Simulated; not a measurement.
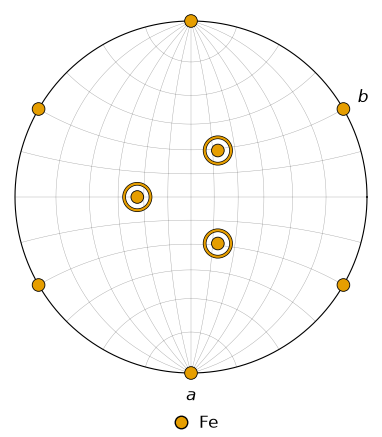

Crystal: Fe, coordinates from a relaxation with DFT, revPBE, plane waves (420 eV) with PAW, scalar-relativistic; the starting structure was generated, so it need not be a known form of this composition. Directions from one iron atom at (1/3, 2/3, 1/4) to its bonded neighbours, in stereographic projection down c (filled: above the plane of the page or in it, open: below). Symmetry computed with spglib at a tolerance of 0.002 Å; standard conventional cell.

Neighbours are counted up to 2.85 Å for Fe.

```cif
data_structure
_symmetry_space_group_name_H-M 'P 1'
_symmetry_Int_Tables_number 1
_cell_length_a 2.5473
_cell_length_b 2.5473
_cell_length_c 8.7442
_cell_angle_alpha 90.000
_cell_angle_beta 90.000
_cell_angle_gamma 120.000
_cell_volume 49.14
loop_
_atom_site_label
_atom_site_type_symbol
_atom_site_fract_x
_atom_site_fract_y
_atom_site_fract_z
_atom_site_occupancy
Fe1 Fe 0.00000 0.00000 0.00000 1
Fe2 Fe 0.00000 0.00000 0.50000 1
Fe3 Fe 0.33333 0.66667 0.25000 1
Fe4 Fe 0.66667 0.33333 0.75000 1
```

### How many neighbours are there, and at what angles?

12: 6 Fe at 2.55 Å, 6 Fe at 2.63 Å. Angles between bonds: 58° (6×), 60° (6×), 61° (12×), 90° (12×), 112° (3×), 119° (12×), 120° (6×), 148° (6×), 180° (3×).

### What is the site's symmetry in the crystal?

Point group -6m2 (D3h), order 12: one −6 axis, three twofold axes, four mirror planes. In No. 194, P6₃/mmc this is Wyckoff position 2c.

Time and hardware: the revPBE relaxation behind this (4 atoms in its input) took 38 s of wall time on 2 threads (processor not recorded). The program was a development build.
